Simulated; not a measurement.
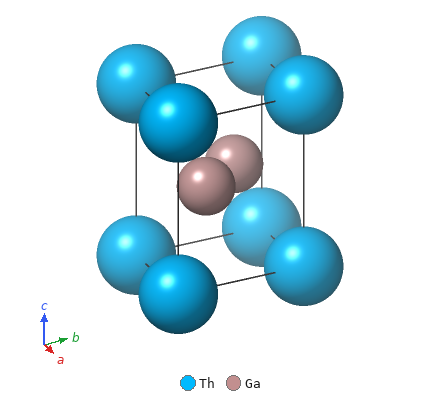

ThGa2 (P6/mmm, No. 191): coordinates from a relaxation at fixed volume with the program, DFT r2SCAN, scalar-relativistic, plane waves, PAW.

```cif
data_structure
_symmetry_space_group_name_H-M 'P6/mmm'
_symmetry_Int_Tables_number 191
_cell_length_a 4.2351
_cell_length_b 4.2351
_cell_length_c 4.2850
_cell_angle_alpha 90.000
_cell_angle_beta 90.000
_cell_angle_gamma 120.000
_cell_volume 66.56
loop_
_atom_site_label
_atom_site_type_symbol
_atom_site_symmetry_multiplicity
_atom_site_Wyckoff_symbol
_atom_site_fract_x
_atom_site_fract_y
_atom_site_fract_z
_atom_site_occupancy
Th1 Th 1 a 0.00000 0.00000 0.00000 1
Ga1 Ga 2 d 0.33333 0.66667 0.50000 1
```

Question: What will a dark-field STEM-like image along [101] show? Simulated incoherent Z contrast: every atom adds Z^1.6 spread by a probe of 0.85 Å full width; channelling and multiple scattering are left out. The probe carries 25 % of its weight in a tail 2.5 times as wide. Shot noise and the speckle of an amorphous layer were added.

Answer: The columns repeat on a centred rectangular net of 3.01 × 7.34 Å (plane group c2mm). The brightest columns hold 1 Th per repeat. The Ga columns make no clear peak of their own: they are too faint or too near a brighter column. The shortest distance between visible columns is 3.01 Å in projection (between Th columns). Along the beam the structure repeats every 6.02 Å (by the cell; the image doesn't show it).

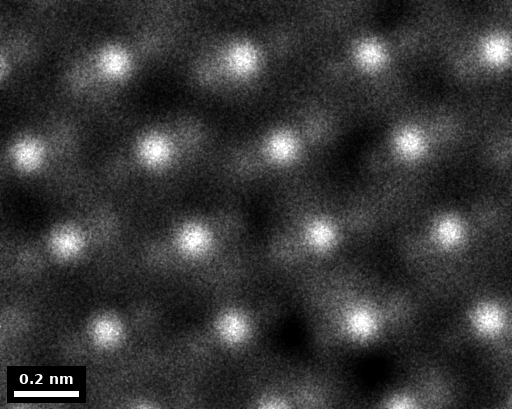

The simulated image.

Time and hardware: the r2SCAN fixed-volume relaxation behind this (3 atoms in its input) took 9.7 s on 4 threads of Arm Neoverse V1. Command: `dft run input.yaml --threads 4 --pin off --max-ram 8192MiB --backend cpu --events-out ev --progress --plain --runs-dir out`. The host was shared with other jobs. The program was a development build.
